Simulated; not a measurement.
BRh (space group P6_3/mmc, No. 194): coordinates from a relaxation with DFT PBE, scalar-relativistic, plane waves, PAW; the starting structure was generated, so it need not be a known form of this composition.

Space group P6_3/mmc (No. 194). a = 3.043 Å, b = 3.043 Å, c = 15.885 Å, α = 90.00°, β = 90.00°, γ = 120.00°

| atom | site | symmetry | x | y | z |
| --- | --- | --- | --- | --- | --- |
| B | 2b | -6m2 | 0.0000 | 0.0000 | 0.7500 |
| Rh | 4f | 3m. | 0.6667 | 0.3333 | 0.8374 |
| B | 4f | 3m. | 0.3333 | 0.6667 | 0.9168 |
| Rh | 2a | -3m. | 0.0000 | 0.0000 | 0.0000 |

Describe the stacking along c, with columns A (0, 0), B (1/3, 2/3), C (2/3, 1/3) of the hexagonal mesh.

Rh(A) – B(C) – Rh(B) – B(A) – Rh(B) – B(C) – Rh(A) – B(B) – Rh(C) – B(A) – Rh(C) – B(B) (twelve layers in 15.88 Å).

B layers alone: CACBAB, a mixed type, (cch) in Jagodzinski's notation.

Rh: six octahedral sites, counted in one hexagonal cell.

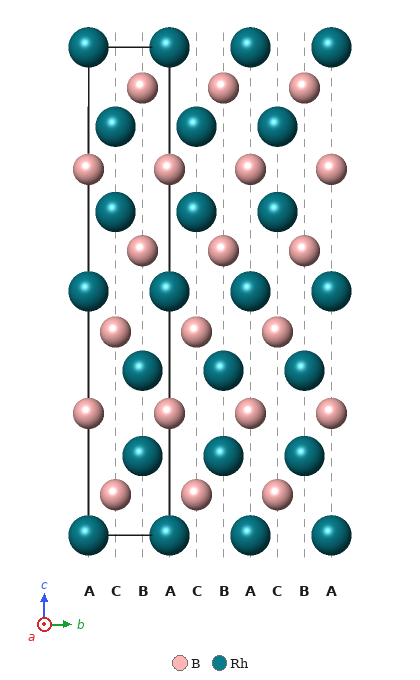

Projection along an edge of the hexagonal mesh, stacking direction c upwards. The dashed lines mark the three columns A (0, 0), B (1/3, 2/3) and C (2/3, 1/3). The sequence starts with the first layer at or above the cell's origin.

The PBE cell relaxation behind this (12 atoms in its input) needed 3.6 min on one thread of Arm Neoverse V1, with a peak memory of 0.55 GiB. Launch command: `dft run input.yaml --threads 1 --pin off --max-ram 2560MiB --backend cpu --events-out ev --progress --plain --runs-dir out`. The host was shared, and the program was a development build.
